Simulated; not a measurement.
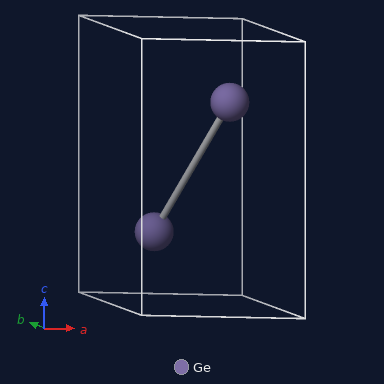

System: Ge, space group P6_3/mmc (No. 194). The picture shows the conventional cell.

Structure:
```
Ge
1.0
     2.97596    0.00000    0.00000
    -1.48798    2.57726    0.00000
     0.00000    0.00000    5.05350
Ge
2
Direct
  0.33333 0.66667 0.25000
  0.66667 0.33333 0.75000
```

Method: periodic Kohn-Sham DFT of a crystal at fixed atoms, scaled to the stated factor times the given cell; pressure positive in compression. Level: PBE.

- method: frozen-core PAW
- relativity: scalar
- k mesh: 15×15×8
- occupations: Fermi–Dirac
- smearing width: 0.05 eV
- wave cutoff: 420 eV
- PAW set: soft_2

V(given) is 19.38 Å³/atom.

Predict the pressure and largest field gradient Vzz against V/V(given). The V/V(given) takes the values 0.941, 0.970, 1.000, 1.030, 1.060.

The pressure falls from 4.540 GPa at V/V(given) 0.941 to −3.365 GPa at 1.060, and changes sign near 1.000. The largest field gradient Vzz goes from −0.445 1e21 V/m² at V/V(given) 0.941 to −0.407 1e21 V/m² at 1.060, not monotonically, with a low of −0.449 1e21 V/m² at 1.000. The volume at zero pressure from a fit of the pressures is 19.4 Å³/atom. The bulk modulus from that fit is 65.6 GPa.

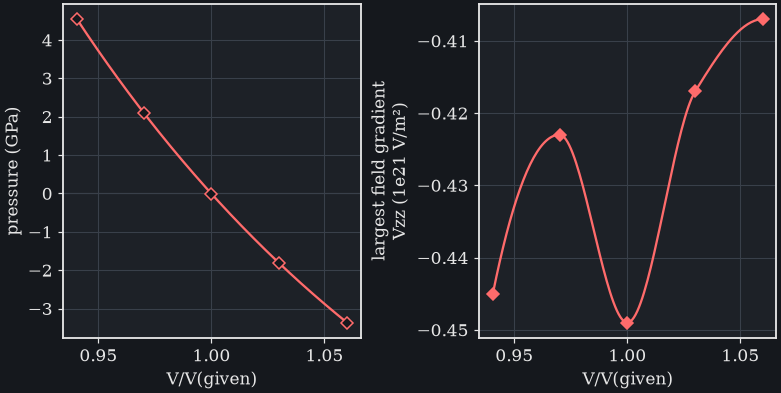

Note: no gap: field gradients move with the k mesh; the atomic fractions, and in a volume scan the shape, are frozen while scaling, which makes layered, chain and framework solids too stiff.

Timing: 5 timed runs behind this (inputs of 2 atoms) took 7.4 to 23 s of wall time each (median 9.7 s), on one thread of Arm Neoverse N1. Launch command: `dft run input.yaml --threads 1 --pin off --max-ram 2048MiB --backend cpu --events-out ev --progress --plain --runs-dir out`. The hosts were shared, so the times are rough. The program was a development build.
